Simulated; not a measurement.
**BN: a changed input and its effect**

System: BN (R-3m, 2 atoms in the cell).
Method of run A: DFT, PBE, plane waves, PAW, no spin polarisation.

The structure was built on a prototype by a generator. The geometry comes from this level: r2SCAN (a point of a series of strains). Text and figures count atoms from 1; the logs count them from 0 in places.

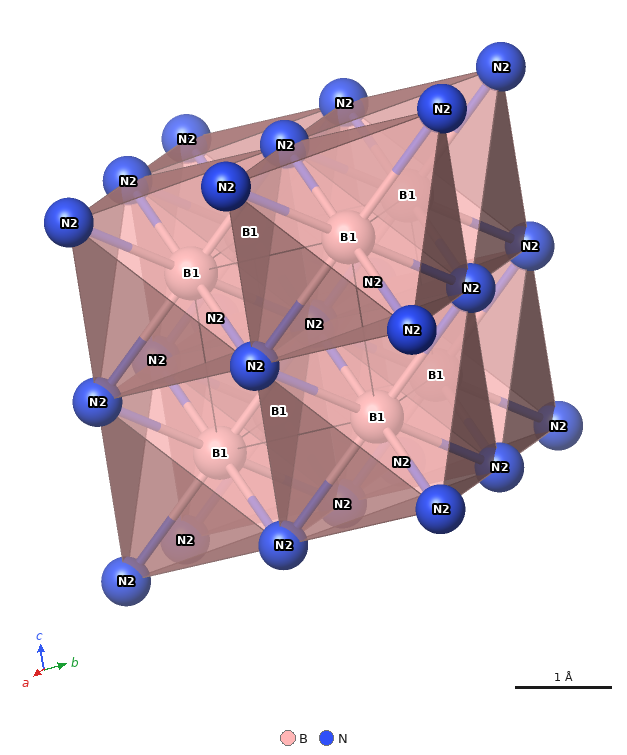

Figure 1. The input geometry (polyhedral view of the cell of the calculation, seen slightly off an axis; polyhedra are completed across the faces of the cell; atoms are numbered from 1 in the order of the input).

### Input file, run A
```yaml
crystal:
  lattice:
    - [-0.0219974068, 1.7238285282, 1.7238285282]
    - [1.7238285282, -0.0219974068, 1.7238285282]
    - [1.7238285282, 1.7238285282, -0.0219974068]
  atoms:
    - { symbol: B, position: [0.0, 0.0, 0.0] }
    - { symbol: "N", position: [0.5, 0.5, 0.5] }
kpoints:
  mp_grid: { grid: [12, 12, 12] }
  band_path:
    path:
      - [0.0, 0.0, 0.0]
      - [0.5, 0.0, 0.5]
      - [0.625, 0.25, 0.625]
      - [0.375, 0.375, 0.75]
      - [0.5, 0.5, 0.5]
      - [0.5, 0.25, 0.75]
      - [0.0, 0.1666666667, -0.1666666667]
    npoints: 1
hamiltonian:
  xc: pbe
scf:
  occupations: { method: fermi_dirac, width: 0.02 }
  n_extra_bands: 4
output:
  forces: true
  stress: true
  eigenvalues: true
  write_density: true
  write_potential: true
  elf: true
  volumetric_format: npy
```

Command:
```bash
dft run input.yaml --threads 4 --pin off --max-ram 3686MiB --backend cpu --events-out ev --progress --plain --runs-dir out
```

Hardware: 4 threads of an Arm (aarch64) CPU, shared host.

### Output, shortened to warnings, some set-up lines, iterations and results (run A)
```
Basis set: ecut = 420 eV, 181 PW (Γ), exchange–correlation on 36×36×36 points (8 copies of the dense FFT grid, shifted against one another)
Symmetry: 12 space group operations
k-points: 189 of 1728
Initial density: superposition of atomic densities (neutral atoms: chi_scale 0, normalization atom), corrected by the library's trained network
[...]
SCF iter   1: F=—  HF=-538.753278 eV  |F-HF|=—  |Δ(HF+E_count)|=         —  Δρ=1.42e-2  dr2=1.69e-2  ethr=1.77e-3  ⟨swp⟩=4.8  Hψ=9795  notcnv=0
SCF iter   2: F=—  HF=-538.749992 eV  |F-HF|=—  |Δ(HF+E_count)|=   3.29e-3  Δρ=5.27e-3  dr2=2.33e-3  ethr=2.11e-4  ⟨swp⟩=2.0  Hψ=3581  notcnv=0
SCF iter   3: F=—  HF=-538.749686 eV  |F-HF|=—  |Δ(HF+E_count)|=   3.07e-4  Δρ=5.72e-4  dr2=1.38e-5  ethr=2.91e-5  ⟨swp⟩=2.8  Hψ=2767  notcnv=0
SCF iter   4: F=—  HF=-538.749699 eV  |F-HF|=—  |Δ(HF+E_count)|=   1.37e-5  Δρ=5.86e-5  dr2=2.53e-7  ethr=1.73e-7  ⟨swp⟩=2.4  Hψ=2226  notcnv=0
SCF iter   5: F=-538.749699 eV  HF=-538.749699 eV  |F-HF|=1.72e-10  |Δ(HF+E_count)|=   4.55e-8  Δρ=6.25e-6  dr2=2.24e-9  ethr=3.17e-9  ⟨swp⟩=1.5  Hψ=1692  notcnv=0
SCF iter   6: F=-538.749699 eV  HF=-538.749699 eV  |F-HF|=2.50e-12  |Δ(HF+E_count)|=  8.38e-10  Δρ=3.04e-7  dr2=3.38e-12  ethr=2.80e-11  ⟨swp⟩=4.1  Hψ=6666  notcnv=0
SCF 1 converged in 6 iterations: F = -538.749699 eV  dr2 = 3.38e-12
NSCF: frozen V_eff on 7 k-points
SCF converged after 6 iterations
Free energy (F): -538.749699 eV
Harris-Foulkes:  -538.749699 eV  (|F-HF|=2.50e-12)
Internal energy: -538.749699 eV  (E = F + TS)
E sigma→0 (E₀):  -538.749699 eV
Fermi energy:    15.729951 eV
--- Per-component energies (eV) ---
  E_band       = 48.947156
  E_kinetic    = 184.733144
  E_local      = -124.154372  (includes V_loc(G=0)·N_el)
  E_nonlocal   = 55.998805
  E_hartree    = 35.310127
  E_xc         = -93.376926
  E_vxc        = -116.327557  (∫ρ·V_xc dr)
  E_paw        = -205.923040  (= ΣΔE_a)
  E_vpaw       = -21.923199  (= ΣTr[D̂ρ^β])
  E_aug_tail   = 0.000093  (compensation charges beyond the density's cutoff)
  E_ewald      = -391.337532
  E_smearing   = -0.000000  (= −TS)
  E_closure    = -0.000000  (closes the sum)
  Σ components = -538.749699   (vs F -538.749699, Δ=0.00e0)
--- Forces (eV/Å), atoms counted from 1 ---
  atom   1  B     -0.00000000     0.00000000     0.00000000
  atom   2  N      0.00000000    -0.00000000    -0.00000000
  max |Σ_I F_I| component: 4.93e-30 eV/Å
--- Stress (GPa, compression-positive) ---
       11.830607       8.183393       8.183393
        8.183393      11.830607       8.183393
        8.183393       8.183393      11.830607
  P = ⅓ Tr σ = 11.8306 GPa (118.306 kbar)
```

For run B the input was changed thus:
```diff
-    - [-0.0219974068, 1.7238285282, 1.7238285282]
-    - [1.7238285282, -0.0219974068, 1.7238285282]
-    - [1.7238285282, 1.7238285282, -0.0219974068]
+    - [0.0, 1.7072431818, 1.7072431818]
+    - [1.7072431818, 0.0, 1.7072431818]
+    - [1.7072431818, 1.7072431818, 0.0]
```

How does run B compare with run A?

With the same functional and potentials, run B lies 29.2 meV per atom higher. The gap on the mesh goes from 1.23 to 1.72 eV. The pressure goes from 11.83 to 33.99 GPa. The volume per atom goes from 5.22 to 4.98 Å³. The number of SCF iterations is the same. The irreducible k-points go from 189 to 72.

### Output, shortened to warnings, some set-up lines, iterations and results (run B)
```
Basis set: ecut = 420 eV, 181 PW (Γ), exchange–correlation on 36×36×36 points (8 copies of the dense FFT grid, shifted against one another)
Symmetry: 48 space group operations
k-points: 72 of 1728
Initial density: superposition of atomic densities (neutral atoms: chi_scale 0, normalization atom), corrected by the library's trained network
[...]
SCF iter   1: F=—  HF=-538.695607 eV  |F-HF|=—  |Δ(HF+E_count)|=         —  Δρ=1.61e-2  dr2=2.00e-2  ethr=1.77e-3  ⟨swp⟩=4.7  Hψ=3732  notcnv=0
SCF iter   2: F=—  HF=-538.691668 eV  |F-HF|=—  |Δ(HF+E_count)|=   3.94e-3  Δρ=5.91e-3  dr2=2.70e-3  ethr=2.50e-4  ⟨swp⟩=2.0  Hψ=1370  notcnv=0
SCF iter   3: F=—  HF=-538.691317 eV  |F-HF|=—  |Δ(HF+E_count)|=   3.51e-4  Δρ=6.27e-4  dr2=1.43e-5  ethr=3.38e-5  ⟨swp⟩=2.8  Hψ=1049  notcnv=0
SCF iter   4: F=—  HF=-538.691333 eV  |F-HF|=—  |Δ(HF+E_count)|=   1.59e-5  Δρ=5.97e-5  dr2=2.31e-7  ethr=1.79e-7  ⟨swp⟩=2.5  Hψ=845  notcnv=0
SCF iter   5: F=-538.691333 eV  HF=-538.691333 eV  |F-HF|=2.44e-10  |Δ(HF+E_count)|=   3.46e-8  Δρ=4.57e-6  dr2=8.88e-10  ethr=2.89e-9  ⟨swp⟩=1.7  Hψ=682  notcnv=0
SCF iter   6: F=-538.691333 eV  HF=-538.691333 eV  |F-HF|=1.36e-12  |Δ(HF+E_count)|=  6.25e-10  Δρ=2.12e-7  dr2=1.47e-12  ethr=1.11e-11  ⟨swp⟩=4.2  Hψ=2499  notcnv=0
SCF 1 converged in 6 iterations: F = -538.691333 eV  dr2 = 1.47e-12
NSCF: frozen V_eff on 7 k-points
SCF converged after 6 iterations
Free energy (F): -538.691333 eV
Harris-Foulkes:  -538.691333 eV  (|F-HF|=1.36e-12)
Internal energy: -538.691333 eV  (E = F + TS)
E sigma→0 (E₀):  -538.691333 eV
Fermi energy:    16.796474 eV
--- Per-component energies (eV) ---
  E_band       = 53.948044
  E_kinetic    = 187.849740
  E_local      = -119.082213  (includes V_loc(G=0)·N_el)
  E_nonlocal   = 56.288017
  E_hartree    = 34.235289
  E_xc         = -94.156181
  E_vxc        = -117.357511  (∫ρ·V_xc dr)
  E_paw        = -206.189965  (= ΣΔE_a)
  E_vpaw       = -22.220662  (= ΣTr[D̂ρ^β])
  E_aug_tail   = 0.000100  (compensation charges beyond the density's cutoff)
  E_ewald      = -397.636121
  E_smearing   = -0.000000  (= −TS)
  E_closure    = 0.000000  (closes the sum)
  Σ components = -538.691333   (vs F -538.691333, Δ=0.00e0)
--- Forces (eV/Å), atoms counted from 1 ---
  atom   1  B     -0.00000000     0.00000000    -0.00000000
  atom   2  N      0.00000000    -0.00000000    -0.00000000
  max |Σ_I F_I| component: 7.43e-30 eV/Å
--- Stress (GPa, compression-positive) ---
       33.988409      -0.000000      -0.000000
        0.000000      33.988409      -0.000000
       -0.000000       0.000000      33.988409
  P = ⅓ Tr σ = 33.9884 GPa (339.884 kbar)
```

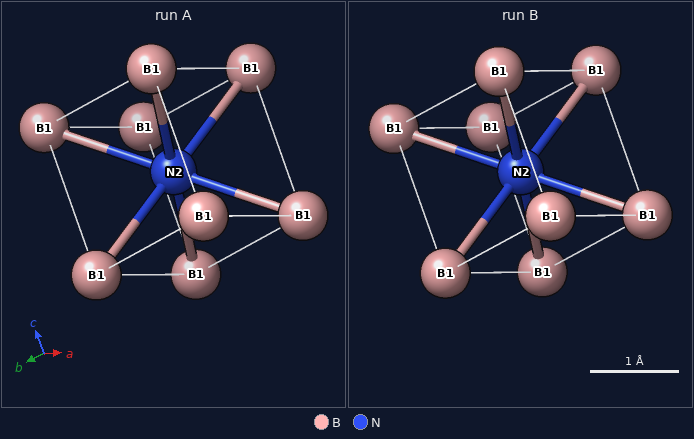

Figure 2. The two input geometries at one scale (ball-and-stick view of the cell of the calculation, seen at an oblique angle). No atom moves by more than 0.005 Å relative to the cell. Cell: a = b = c 2.438 → 2.414 Å (−1.0 %), α 60.8° → 60.0°, β 60.8° → 60.0°, γ 60.8° → 60.0°. Volume −4.7 %. Among the contacts that change: B1–N2 1.735 → 1.707 Å.

### The two runs side by side

| quantity | run A | run B |
| --- | --- | --- |
| outcome | converged | converged |
| free energy per atom (eV) | −269.3748 | −269.3457 |
| gap on the mesh (eV) | 1.23 | 1.72 |
| pressure (GPa) | 11.83 | 33.99 |
| volume per atom (Å³) | 5.22 | 4.98 |
| largest force (eV/Å) | 0.000 | 0.000 |
| SCF iterations | 6 | 6 |
| irreducible k-points | 189 | 72 |
| plane waves at Γ | 181 | 181 |

For run A: The cell is under a pressure of 11.8 GPa at this level, so it is not at its volume of zero pressure. For run B: The cell is under a pressure of 34 GPa at this level, so it is not at its volume of zero pressure.

Time and hardware: of two timed runs behind this (PBE single point; inputs of 2 atoms), the shorter took 0.4 s of wall time and the longer 0.67 s, on 4 threads (processor not recorded). The program was a development build.
